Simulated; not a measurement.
**Single-point calculation, with input and output: TaN (part 2 of 2)**

The same run, continued: TaN (P4/nmm, 4 atoms in the cell); DFT LDA+U, scalar-relativistic, plane waves, PAW, Ueff = 7 eV on Ta atom 1 d; Ueff = 7 eV on Ta atom 2 d, spin-polarised; cutoff 420 eV, 6×6×4 k-mesh, Gaussian smearing of 0.05 eV, collinear spins. The structure was built on a prototype by a generator; it need not be a known phase. It belongs to a series of runs on one base structure; here: ferromagnetic start, free, natural orbitals of the symmetric run filled by rank.

Geometry of the input (Å; fractional positions):
```
3.3991  0.0000  0.0000
0.0000  3.3991  0.0000
0.0000  0.0000  4.9770
Ta 0.0000  0.0000  0.0000
Ta 0.5000  0.5000  0.0000
N  0.5000  0.0000  0.2670
N  0.0000  0.5000  0.7330
```

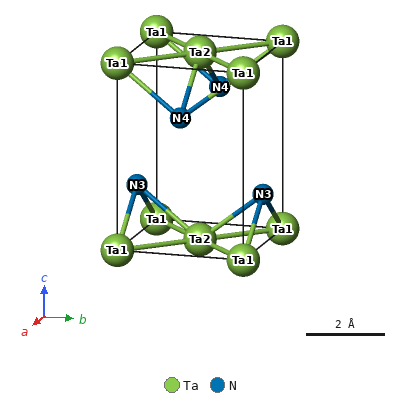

*The structure (ball-and-stick view of the cell of the calculation, seen slightly off an axis; atoms are numbered from 1 in the order of the input). An atom can appear more than once, as a periodic image.*

The program's output, continued:
```
SCF iter   1: F=—  HF=-20089.017794 eV  |F-HF|=—  |Δ(HF+E_count)|=         —  Δρ=6.91e-2 (↑6.39e-2 ↓6.91e-2)  dr2=8.09e0  dr2_m=1.30e0  M=2.551 μB ∫|m|=2.568 μB  β_m=0.30  ethr=3.10e-3  ⟨swp⟩=7.0  Hψ=7295  notcnv=0
preconditioner: auto → Kerker (q_TF=auto, 2.523 Å⁻¹)  [metal: Δε(μ)=0.020 eV  Ē_g=9.750 eV  σ=0.050 eV  W_gap=0.22  n_scr=14 (ndim 8)  ℏωp=21.9 eV  f_vac=0.000  D(μ)=1.93/eV (n_scr^D=14)]
spin=Collinear: Kerker preconditioning applied to the charge; magnetization (m = ρ↑ − ρ↓) channel mixes plain (no charge-response kernel on spin).
SCF iter   2: F=—  HF=-20088.186655 eV  |F-HF|=—  |Δ(HF+E_count)|=   8.31e-1  Δρ=5.02e-2 (↑4.70e-2 ↓5.02e-2)  dr2=4.95e0  dr2_m=6.74e-1  M=2.552 μB ∫|m|=2.568 μB  β_m=0.30  ethr=3.10e-3  ⟨swp⟩=2.0  Hψ=2202  notcnv=0  defer=75
SCF iter   3: F=—  HF=-20086.655569 eV  |F-HF|=—  |Δ(HF+E_count)|=    1.53e0  Δρ=2.77e-2 (↑2.77e-2 ↓2.64e-2)  dr2=2.78e-1  dr2_m=3.16e-1  M=2.987 μB ∫|m|=2.991 μB  β_m=0.30  ethr=3.10e-3  ⟨swp⟩=3.4  Hψ=3359  notcnv=0  defer=75
SCF iter   4: F=—  HF=-20086.684650 eV  |F-HF|=—  |Δ(HF+E_count)|=   2.91e-2  Δρ=1.91e-2 (↑1.91e-2 ↓1.89e-2)  dr2=1.33e-1  dr2_m=1.61e-1  M=3.003 μB ∫|m|=3.006 μB  β_m=0.30  ethr=7.72e-4  ⟨swp⟩=2.2  Hψ=2127  notcnv=0  defer=65
SCF iter   5: F=—  HF=-20086.690912 eV  |F-HF|=—  |Δ(HF+E_count)|=   6.26e-3  Δρ=1.30e-2 (↑1.24e-2 ↓1.30e-2)  dr2=2.18e-2  dr2_m=8.21e-2  M=3.010 μB ∫|m|=3.012 μB  β_m=0.30  ethr=3.68e-4  ⟨swp⟩=2.1  Hψ=2066  notcnv=0  defer=68
SCF iter   6: F=—  HF=-20086.708346 eV  |F-HF|=—  |Δ(HF+E_count)|=   1.74e-2  Δρ=9.21e-3 (↑9.17e-3 ↓9.21e-3)  dr2=5.61e-3  dr2_m=4.23e-2  M=3.030 μB ∫|m|=3.032 μB  β_m=1.00  ethr=6.04e-5  ⟨swp⟩=2.2  Hψ=1828  notcnv=0  defer=67
SCF iter   7: F=—  HF=-20086.730676 eV  |F-HF|=—  |Δ(HF+E_count)|=   2.23e-2  Δρ=1.29e-3 (↑1.29e-3 ↓1.07e-3)  dr2=1.83e-3  dr2_m=4.15e-4  M=3.071 μB ∫|m|=3.072 μB  β_m=1.00  ethr=1.56e-5  ⟨swp⟩=2.1  Hψ=2651  notcnv=0  defer=67
SCF iter   8: F=—  HF=-20086.731434 eV  |F-HF|=—  |Δ(HF+E_count)|=   7.57e-4  Δρ=5.36e-4 (↑5.36e-4 ↓4.71e-4)  dr2=5.96e-4  dr2_m=1.42e-5  M=3.080 μB ∫|m|=3.081 μB  β_m=1.00  ethr=5.07e-6  ⟨swp⟩=2.0  Hψ=1990  notcnv=0  defer=67
SCF iter   9: F=—  HF=-20086.731632 eV  |F-HF|=—  |Δ(HF+E_count)|=   1.99e-4  Δρ=3.49e-4 (↑3.06e-4 ↓3.49e-4)  dr2=1.54e-4  dr2_m=7.59e-6  M=3.087 μB ∫|m|=3.087 μB  β_m=1.00  ethr=1.65e-6  ⟨swp⟩=2.0  Hψ=1827  notcnv=0  defer=67
SCF iter  10: F=—  HF=-20086.731767 eV  |F-HF|=—  |Δ(HF+E_count)|=   1.35e-4  Δρ=1.50e-4 (↑1.37e-4 ↓1.50e-4)  dr2=4.28e-5  dr2_m=2.10e-7  M=3.087 μB ∫|m|=3.088 μB  β_m=1.00  ethr=4.27e-7  ⟨swp⟩=2.3  Hψ=1996  notcnv=0  defer=67
SCF iter  11: F=—  HF=-20086.731824 eV  |F-HF|=—  |Δ(HF+E_count)|=   5.69e-5  Δρ=4.16e-5 (↑4.16e-5 ↓4.01e-5)  dr2=2.37e-6  dr2_m=7.81e-8  M=3.086 μB ∫|m|=3.087 μB  β_m=0.30  ethr=1.19e-7  ⟨swp⟩=2.0  Hψ=1958  notcnv=0  defer=67
Mixer restart at iter 11: flushing history
spin-set hold released at iteration 11 (site moments contracting): the magnetisation degrees of freedom join the quasi-Newton model from the next iteration; the mixer history was flushed
SCF iter  12: F=—  HF=-20088.760635 eV  |F-HF|=—  |Δ(HF+E_count)|=         —  Δρ=1.18e-2 (↑1.09e-2 ↓1.18e-2)  dr2=2.28e-1  dr2_m=3.80e-2  M=2.602 μB ∫|m|=2.637 μB  β_m=0.30  ethr=6.58e-9  ⟨swp⟩=6.9  Hψ=6261  notcnv=0  defer=67
SCF iter  13: F=—  HF=-20090.175944 eV  |F-HF|=—  |Δ(HF+E_count)|=    1.42e0  Δρ=1.46e-2 (↑1.31e-2 ↓1.46e-2)  dr2=2.37e-1  dr2_m=6.69e-2  M=2.296 μB ∫|m|=2.339 μB  β_m=0.49  ethr=6.58e-9  ⟨swp⟩=6.2  Hψ=5891  notcnv=0  defer=79
SCF iter  14: F=—  HF=-20092.963297 eV  |F-HF|=—  |Δ(HF+E_count)|=    2.79e0  Δρ=1.01e-2 (↑1.01e-2 ↓9.29e-3)  dr2=7.93e-2  dr2_m=3.55e-2  M=1.370 μB ∫|m|=1.471 μB  β_m=0.72  ethr=6.58e-9  ⟨swp⟩=7.3  Hψ=7605  notcnv=0  defer=78
SCF iter  15: F=—  HF=-20093.189718 eV  |F-HF|=—  |Δ(HF+E_count)|=   2.26e-1  Δρ=4.23e-3 (↑2.68e-3 ↓4.23e-3)  dr2=3.47e-2  dr2_m=3.97e-3  M=1.097 μB ∫|m|=1.176 μB  β_m=0.78  ethr=6.58e-9  ⟨swp⟩=6.1  Hψ=6471  notcnv=0  defer=75
SCF iter  16: F=—  HF=-20093.206508 eV  |F-HF|=—  |Δ(HF+E_count)|=   1.68e-2  Δρ=2.56e-3 (↑2.38e-3 ↓2.56e-3)  dr2=7.39e-3  dr2_m=2.16e-3  M=0.901 μB ∫|m|=0.982 μB  β_m=0.89  ethr=6.58e-9  ⟨swp⟩=6.2  Hψ=5544  notcnv=0  defer=74
SCF iter  17: F=—  HF=-20093.221083 eV  |F-HF|=—  |Δ(HF+E_count)|=   1.46e-2  Δρ=2.93e-3 (↑2.43e-3 ↓2.93e-3)  dr2=5.08e-3  dr2_m=2.91e-3  M=0.686 μB ∫|m|=0.778 μB  β_m=0.95  ethr=6.58e-9  ⟨swp⟩=5.6  Hψ=4853  notcnv=0  defer=76
SCF iter  18: F=—  HF=-20093.239649 eV  |F-HF|=—  |Δ(HF+E_count)|=   1.86e-2  Δρ=2.32e-3 (↑2.32e-3 ↓2.10e-3)  dr2=2.67e-3  dr2_m=1.89e-3  M=0.522 μB ∫|m|=0.608 μB  β_m=0.97  ethr=6.58e-9  ⟨swp⟩=5.4  Hψ=4662  notcnv=0  defer=76
SCF iter  19: F=—  HF=-20093.259887 eV  |F-HF|=—  |Δ(HF+E_count)|=   2.02e-2  Δρ=3.57e-3 (↑3.57e-3 ↓1.52e-3)  dr2=1.51e-2  dr2_m=1.18e-3  M=0.218 μB ∫|m|=0.246 μB  β_m=0.46  ethr=6.58e-9  ⟨swp⟩=6.0  Hψ=5547  notcnv=0  defer=75  recentre
SCF iter  20: F=—  HF=-20093.255350 eV  |F-HF|=—  |Δ(HF+E_count)|=   4.54e-3  Δρ=2.51e-3 (↑2.51e-3 ↓1.23e-3)  dr2=4.14e-3  dr2_m=1.01e-3  M=0.353 μB ∫|m|=0.392 μB  β_m=0.99  ethr=6.58e-9  ⟨swp⟩=4.7  Hψ=4699  notcnv=0  defer=67
SCF iter  21: F=—  HF=-20093.267576 eV  |F-HF|=—  |Δ(HF+E_count)|=   1.22e-2  Δρ=1.39e-3 (↑1.39e-3 ↓9.56e-4)  dr2=1.12e-3  dr2_m=4.54e-4  M=0.017 μB ∫|m|=0.033 μB  β_m=0.88  ethr=6.58e-9  ⟨swp⟩=6.4  Hψ=5839  notcnv=0  defer=65
SCF iter  22: F=—  HF=-20093.266554 eV  |F-HF|=—  |Δ(HF+E_count)|=   1.02e-3  Δρ=1.54e-3 (↑1.54e-3 ↓6.51e-4)  dr2=2.07e-3  dr2_m=3.06e-4  M=-0.009 μB ∫|m|=0.038 μB  β_m=0.94  ethr=6.58e-9  ⟨swp⟩=4.5  Hψ=4494  notcnv=0  defer=58
SCF iter  23: F=—  HF=-20093.269582 eV  |F-HF|=—  |Δ(HF+E_count)|=   3.03e-3  Δρ=3.56e-4 (↑3.56e-4 ↓1.99e-4)  dr2=1.03e-4  dr2_m=1.88e-5  M=0.065 μB ∫|m|=0.065 μB  β_m=0.87  ethr=6.58e-9  ⟨swp⟩=5.2  Hψ=4573  notcnv=0  defer=58
SCF iter  24: F=—  HF=-20093.269681 eV  |F-HF|=—  |Δ(HF+E_count)|=   9.90e-5  Δρ=3.36e-4 (↑3.36e-4 ↓1.31e-4)  dr2=6.35e-5  dr2_m=1.76e-5  M=0.079 μB ∫|m|=0.080 μB  β_m=0.93  ethr=6.58e-9  ⟨swp⟩=3.3  Hψ=3110  notcnv=0  defer=56
SCF iter  25: F=—  HF=-20093.269905 eV  |F-HF|=—  |Δ(HF+E_count)|=   2.24e-4  Δρ=3.58e-4 (↑3.58e-4 ↓1.04e-4)  dr2=7.36e-5  dr2_m=2.05e-5  M=0.123 μB ∫|m|=0.126 μB  β_m=0.97  ethr=6.58e-9  ⟨swp⟩=4.1  Hψ=3449  notcnv=0  defer=56
SCF iter  26: F=—  HF=-20093.270104 eV  |F-HF|=—  |Δ(HF+E_count)|=   2.00e-4  Δρ=1.78e-4 (↑1.78e-4 ↓1.46e-4)  dr2=3.39e-5  dr2_m=7.82e-6  M=0.164 μB ∫|m|=0.168 μB  β_m=0.89  ethr=6.58e-9  ⟨swp⟩=4.5  Hψ=4011  notcnv=0  defer=56
SCF iter  27: F=—  HF=-20093.270147 eV  |F-HF|=—  |Δ(HF+E_count)|=   4.29e-5  Δρ=8.77e-5 (↑8.77e-5 ↓4.85e-5)  dr2=1.04e-5  dr2_m=7.80e-7  M=0.150 μB ∫|m|=0.153 μB  β_m=0.95  ethr=6.58e-9  ⟨swp⟩=3.6  Hψ=3186  notcnv=0  defer=56
SCF iter  28: F=—  HF=-20093.270145 eV  |F-HF|=—  |Δ(HF+E_count)|=   1.97e-6  Δρ=7.82e-5 (↑7.82e-5 ↓4.83e-5)  dr2=2.60e-6  dr2_m=1.72e-6  M=0.157 μB ∫|m|=0.162 μB  β_m=0.97  ethr=6.58e-9  ⟨swp⟩=3.3  Hψ=3024  notcnv=0  defer=56
SCF iter  29: F=—  HF=-20093.270154 eV  |F-HF|=—  |Δ(HF+E_count)|=   8.98e-6  Δρ=2.19e-5 (↑2.17e-5 ↓2.19e-5)  dr2=1.07e-7  dr2_m=2.30e-7  M=0.149 μB ∫|m|=0.153 μB  β_m=0.94  ethr=6.58e-9  ⟨swp⟩=3.3  Hψ=2841  notcnv=0  defer=56
iter 30 did not close the SCF: its close was put off for a magnetic moment that had not settled (scf_convergence_deferred on its scf_iter line)
SCF iter  30: F=-20093.270156 eV  HF=-20093.270156 eV  |F-HF|=1.36e-8  |Δ(HF+E_count)|=   1.24e-6  Δρ=6.75e-6 (↑5.59e-6 ↓6.75e-6)  dr2=2.43e-8  dr2_m=1.62e-8  M=0.151 μB ∫|m|=0.155 μB  β_m=0.97  ethr=2.78e-10  ⟨swp⟩=15.4  Hψ=11420  notcnv=0
iter 31 did not close the SCF: its close was put off for a magnetic moment that had not settled (scf_convergence_deferred on its scf_iter line)
SCF iter  31: F=-20093.270156 eV  HF=-20093.270156 eV  |F-HF|=1.20e-9  |Δ(HF+E_count)|=   8.83e-8  Δρ=1.26e-6 (↑1.21e-6 ↓1.26e-6)  dr2=1.75e-10  dr2_m=7.70e-10  M=0.152 μB ∫|m|=0.156 μB  β_m=0.99  ethr=6.76e-11  ⟨swp⟩=6.8  Hψ=8968  notcnv=0
SCF iter  32: F=-20093.270156 eV  HF=-20093.270156 eV  |F-HF|=0.00e0  |Δ(HF+E_count)|=   3.77e-9  Δρ=1.16e-7 (↑9.38e-8 ↓1.16e-7)  dr2=2.13e-11  dr2_m=2.77e-12  M=0.152 μB ∫|m|=0.156 μB  ethr=1.00e-12  ⟨swp⟩=5.2  Hψ=8313  notcnv=0
WARN: hamiltonian.hubbard: on 4 of 4 specified blocks the occupation matrix of this SCF's result fails the test of the specified filling. At site 0 ↑ (sites count from 0 in the list of atoms of the cell that this SCF solves) the least filled combination of the orbitals specified full has occupation 0.399, and the fullest combination of the orbitals specified empty has occupation 0.380; the filling counts as kept where the first is at least 0.75 and exceeds the second by more than 0.25. The same holds at site 0 ↓, site 1 ↑, site 1 ↓. The state of this SCF's result may not hold the specified filling, though these bounds can also misjudge a state that does. This warning does not say which state is lower in energy, or whether the specified filling is a self-consistent state at all; see hamiltonian.hubbard.sites[].starting_ns, Limitations, and scf.initial_density.shell_occupations in the input reference
SCF 1 converged in 32 iterations: F = -20093.270156 eV  dr2 = 2.13e-11
  greatest PAW one-centre occupation: 1.000 electrons in one spin orbital (limit 2), on the Ta atom at site 1 (counted from 0), in its partial waves of l = 0
SCF converged after 32 iterations
Magnetization: 0.1519 μB (18.0759 up, 17.9241 down)
Absolute magnetization: 0.1562 μB (∫|ρ↑−ρ↓|, with the PAW one-centre terms)
Spin contamination: 0.0018 ħ² per cell (⟨S²⟩ above its minimum at these occupations)
Per-site moments (μB) at R_I (Å): [(0.025269476339090737, 0.8899249385305465), (0.025269476339090678, 0.8899249385305465), (0.009244134534991474, 0.8899249385305468), (0.00924413453499146, 0.8899249385305465)]
Free energy (F): -20093.270156 eV
Harris-Foulkes:  -20093.270156 eV  (|F-HF|=0.00e0)
Internal energy: -20093.268145 eV  (E = F + TS)
E sigma→0 (E₀):  -20093.269150 eV
Entropy (-TS):   -0.002011 eV (-0.503 meV/atom)
Fermi energy:    12.979175 eV
--- Per-component energies (eV) ---
  E_band       = -338.673017
  E_kinetic    = 1007.134531
  E_local      = -2750.043825  (includes V_loc(G=0)·N_el)
  E_nonlocal   = 141.785781
  E_hartree    = 1050.732123
  E_xc         = -555.523388
  E_vxc        = -563.565896  (∫ρ·V_xc dr)
  E_hubbard    = 15.735888  (on-site DFT+U / exact-exchange correction)
  E_vhub       = 4.627949  (the Hubbard potential's part of the band-sum identity)
  E_paw        = -16537.194702  (= ΣΔE_a)
  E_vpaw       = -280.076087  (= ΣTr[D̂ρ^β])
  E_aug_tail   = 0.000459  (compensation charges beyond the density's cutoff)
  E_ewald      = -2466.572905
  E_core_change = 0.677894  (= ΣΔE_core)
  E_smearing   = -0.002011  (= −TS)
  E_closure    = 0.000000  (closes the sum)
  Σ components = -20093.270156   (vs F -20093.270156, Δ=0.00e0)
--- Specified on-site occupations, and those of the state reported ---
  electrons in the specified blocks: 4.2000 specified, 7.6697 found
  site 0 (l=d) ↑: largest change of an orbital's occupation 0.5715; electrons 2.0000 specified, 1.9467 found; spectral distance 0.8917
  site 1 (l=d) ↑: largest change of an orbital's occupation 0.5715; electrons 2.0000 specified, 1.9467 found; spectral distance 0.8917
  site 1 (l=d) ↓: largest change of an orbital's occupation 0.5451; electrons 0.1000 specified, 1.8882 found; spectral distance 0.8361
  site 0 (l=d) ↓: largest change of an orbital's occupation 0.5451; electrons 0.1000 specified, 1.8882 found; spectral distance 0.8361
--- Forces (eV/Å), atoms counted from 1 ---
  atom   1  Ta     0.00000000     0.00000000    -0.00000000
  atom   2  Ta     0.00000000     0.00000000     0.00000000
  atom   3  N      0.00000000     0.00000000    -3.32424539
  atom   4  N      0.00000000     0.00000000     3.32424539
  max |Σ_I F_I| component: 0.00e0 eV/Å
--- Stress (GPa, compression-positive) ---
       61.512677       0.000000       0.000000
        0.000000      61.512677       0.000000
        0.000000       0.000000     -25.945413
  P = ⅓ Tr σ = 32.3600 GPa (323.600 kbar)
--- Band table (eV; the first three rows and the last of 60) ---
  k-point 0 ↑: bands = ["-55.6335", "-54.8911", "-23.4643", "-23.4643", "-22.5418", "-21.5418", "-20.5714", "-20.5714", "-2.2504", "-1.1124", "6.8706", "7.2629", "7.3630", "7.9144", "7.9144", "10.5539", "10.5539", "12.9727", "14.1884", "15.1263", "17.2667", "18.2502", "18.2502", "19.0829"]
  k-point 1 ↑: bands = ["-55.6265", "-54.8915", "-23.4643", "-23.4643", "-22.5424", "-21.5420", "-20.5714", "-20.5714", "-2.1282", "-1.1971", "6.2745", "7.3639", "7.6597", "7.8266", "7.8266", "10.6980", "10.6980", "13.3425", "14.4661", "14.9530", "17.4559", "18.1567", "18.1567", "19.2251"]
  k-point 2 ↑: bands = ["-55.6187", "-54.8920", "-23.4642", "-23.4642", "-22.5439", "-21.5423", "-20.5714", "-20.5714", "-1.9621", "-1.3296", "5.8996", "7.3647", "7.7459", "7.7459", "7.8281", "10.8356", "10.8356", "14.0637", "14.3874", "14.8953", "17.6716", "18.0924", "18.0924", "19.1932"]
  k-point 29 ↓: bands = ["-55.3045", "-55.3045", "-24.0688", "-24.0688", "-21.9704", "-21.9704", "-20.1908", "-20.1908", "-0.7870", "-0.7870", "6.8983", "6.8983", "9.7291", "9.7291", "10.5084", "10.5084", "11.7942", "11.7942", "12.1549", "12.1549", "16.1129", "16.1129", "19.6109", "19.6109"]
Occupation matrices written to [file]
--- Löwdin populations: 4 sites ---
  site symbol       q [e]    m [muB]
     0     Ta     12.2372     0.0617
     1     Ta     12.2372     0.0617
     2      N      5.6508     0.0122
     3      N      5.6508     0.0122
  spilling = 0.006223 (of n_electrons = 36.000000)
--- Occupation matrices: 2 shells (run DFT+U table (all-electron-ortho-atomic); ε = 1.46e-4) ---
  Ta0 d_5D: site group D2d (-42m)
  Ta0 d_5D up     Tr n = 1.9467  λ = 0.227 0.380 0.380 0.399 0.562  [z2 1.00 A1(1.00) | 2× xz 0.50 E(1.00) | x2-y2 1.00 B2(1.00) | xy 1.00 B1(1.00)]
  Ta0 d_5D dn     Tr n = 1.8882  λ = 0.223 0.362 0.362 0.377 0.565  [z2 1.00 A1(1.00) | 2× xz 0.50 E(1.00) | x2-y2 1.00 B2(1.00) | xy 1.00 B1(1.00)]
  specified occupation → Ta0 d_5D up: matrix, ‖Δ‖_F = 0.8917, Tr Δ = +0.0533, displaced = 0.9532, d_λ = 0.8917; orbital distance = 0.0000
  specified occupation → Ta0 d_5D dn: matrix, ‖Δ‖_F = 0.8361, Tr Δ = -1.7882, displaced = 0.8941, d_λ = 0.8361; orbital distance = 0.0000
  Ta1 d_5D: site group D2d (-42m)
  Ta1 d_5D up     Tr n = 1.9467  λ = 0.227 0.380 0.380 0.399 0.562  [z2 1.00 A1(1.00) | 2× xz 0.50 E(1.00) | x2-y2 1.00 B2(1.00) | xy 1.00 B1(1.00)]
  Ta1 d_5D dn     Tr n = 1.8882  λ = 0.223 0.362 0.362 0.377 0.565  [z2 1.00 A1(1.00) | 2× xz 0.50 E(1.00) | x2-y2 1.00 B2(1.00) | xy 1.00 B1(1.00)]
  specified occupation → Ta1 d_5D up: matrix, ‖Δ‖_F = 0.8917, Tr Δ = +0.0533, displaced = 0.9532, d_λ = 0.8917; orbital distance = 0.0000
  specified occupation → Ta1 d_5D dn: matrix, ‖Δ‖_F = 0.8361, Tr Δ = -1.7882, displaced = 0.8941, d_λ = 0.8361; orbital distance = 0.0000
  Tr n, λ and their labels are of the run-group-symmetrised matrices; stabiliser: 16 of 32 elements of G0×{1,Θ} (closed), max defect 1.0e-15 at τ = 3.1e-5
```

Results in brief:

```csv
quantity,value
outcome,converged
space group (tolerance 0.01 Å),P4/nmm (129)
electrons treated,36
free energy,−20093.2702 eV
Fermi energy,12.979 eV
gap on the k-point mesh,none (metallic)
net moment of the cell,0.15 μB
integrated absolute moment,0.16 μB
pressure,32.36 GPa
largest force (length of the vector),3.324 eV/Å
hardware,"2 threads of Arm Neoverse N1, 16 GiB of memory available, shared host"
wall time,20 s (CPU time 38 s)
peak memory,0.44 GiB
```

Notes:

Warnings of the run: the typed occupations were not kept. Spin–orbit coupling is left out, which matters for Ta.
